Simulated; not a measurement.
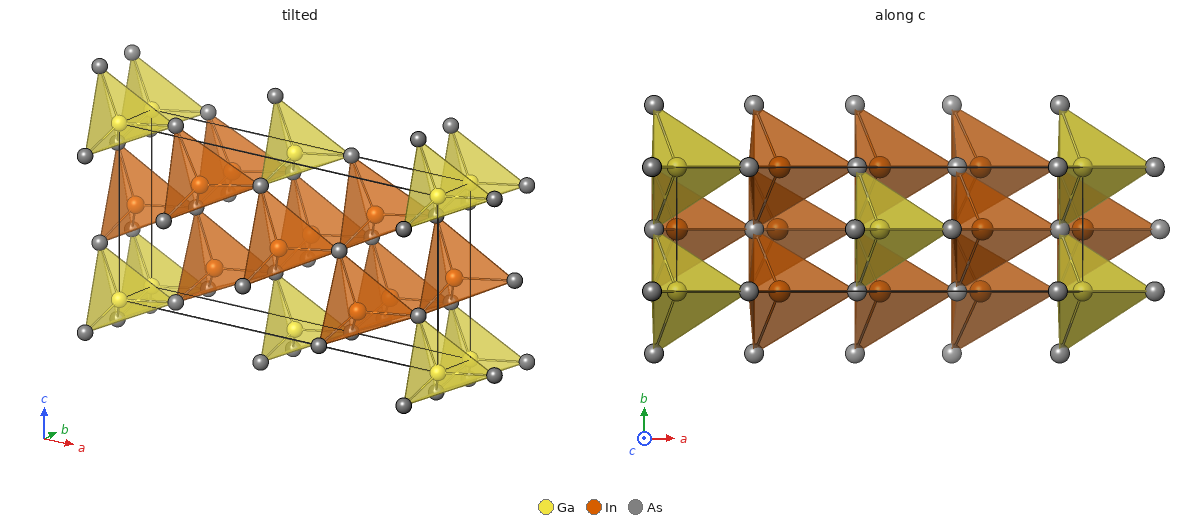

The image is a polyhedral drawing of a crystal, viewed slightly off an axis and along the c axis. The edges of the conventional unit cell are marked. Some atoms of the next cells are drawn as well.

In$_{3}$GaAs$_{4}$, space group Cm (No. 8), a = 14.06 Å, b = 4.24 Å, c = 7.35 Å, α = 90.00°, β = 99.95°, γ = 90.00°.

Computational set-up: difference of finished runs, DFT, HSE06, plane waves, PAW, wavefunction cutoff 420 eV.

> Metal or not?

A semiconductor at this level, with a gap of 0.45 eV.

Its origin is a structure type filled with these elements by a generator (whether the compound takes this form wasn't checked). Earlier steps of the study, as a rule a relaxation of our own, may have changed the cell and positions, so they can lie some per cent off the listed ones. It was the input of a calculation with the program.
